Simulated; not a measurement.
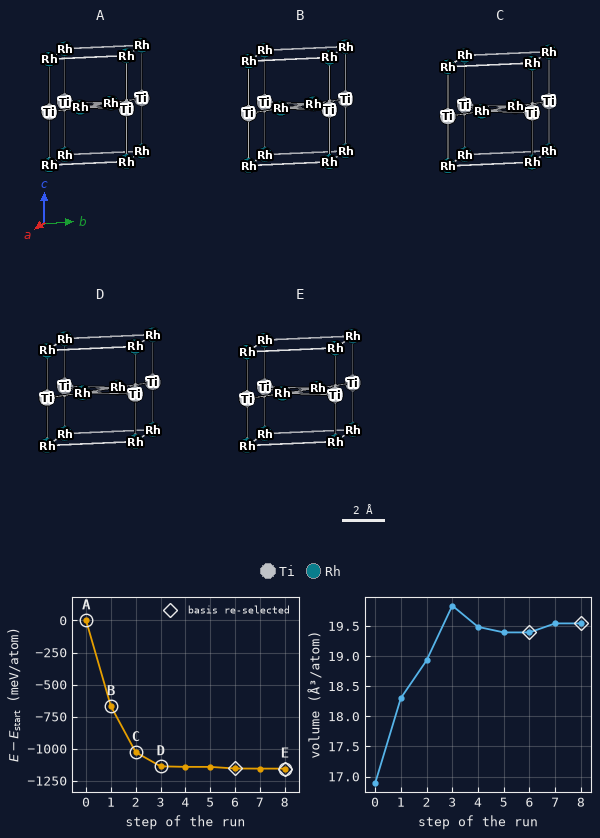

Frames of a relaxation of solid TiRh₃ (a generated structure, set up in P6/mmm) (coarse preliminary run), marked on the history of the run. The picture is a ball-and-stick view of the cell of the calculation, seen slightly off an axis.

Computed with DFT PBE, scalar-relativistic, plane waves, PAW. Set-up: plane-wave cutoff 420 eV; k-point mesh 6 × 6 × 4; occupations gaussian; smearing width 0.1 eV; no spin polarisation; cell and atoms relaxed; force threshold 0.04 eV/Å; at most 70 steps.

### Describe the path.

No atom moves by more than 0.005 Å relative to the cell. The volume changes by +15.7 %, with a = b 3.905 → 4.469 Å (+14.4 %), c 5.115 → 4.520 Å (−11.6 %). Among the contacts that change: Rh–Ti 2.255 → 2.580 Å, Rh–Rh 2.255 → 2.580 Å, Rh–Ti 2.557 → 2.260 Å. The space group stays P6/mmm (No. 191). Over 6 accepted moves (8 points after the start) the energy falls by 1155 meV per atom. All forces vanish by symmetry, so only the cell relaxes. The pressure goes from 51.33 to 0.18 GPa. At 2 points the geometry stayed and the basis and grid were re-selected for the new cell (energy shift of 12.5 meV per atom at most each time). Energy changes below include the shifts from bases selected anew. From step 0 to 1: volume +8.4 %, energy −669 meV per atom. From step 1 to 2: volume +3.4 %, energy −358 meV per atom. From step 2 to 3: volume +4.8 %, energy −110 meV per atom. From step 3 to 8: volume −1.5 %, energy −17.9 meV per atom.

```csv
step,"E − E(0), meV/atom","pressure, GPa","volume, Å³/atom",note
0,0.00,51.33,16.886,
1,-668.93,23.18,18.303,
2,-1027.38,8.74,18.930,
3,-1137.20,-2.54,19.840,
4,-1141.37,-0.62,19.487,
5,-1141.60,0.01,19.395,
6,-1154.08,1.23,19.395,"same geometry, new basis"
7,-1155.04,0.19,19.545,
8,-1155.10,0.18,19.545,"same geometry, new basis"
```

The PBE cell relaxation behind this (4 atoms in its input) took 35 s on one thread of Intel Xeon Platinum 8259CL (Skylake/Cascade Lake), with a peak memory of 0.45 GiB. Launch command: `dft run input.yaml --threads 1 --pin off --max-ram 2560MiB --backend cpu --events-out ev --progress --plain --runs-dir out`. The host was shared, and the program was a development build.
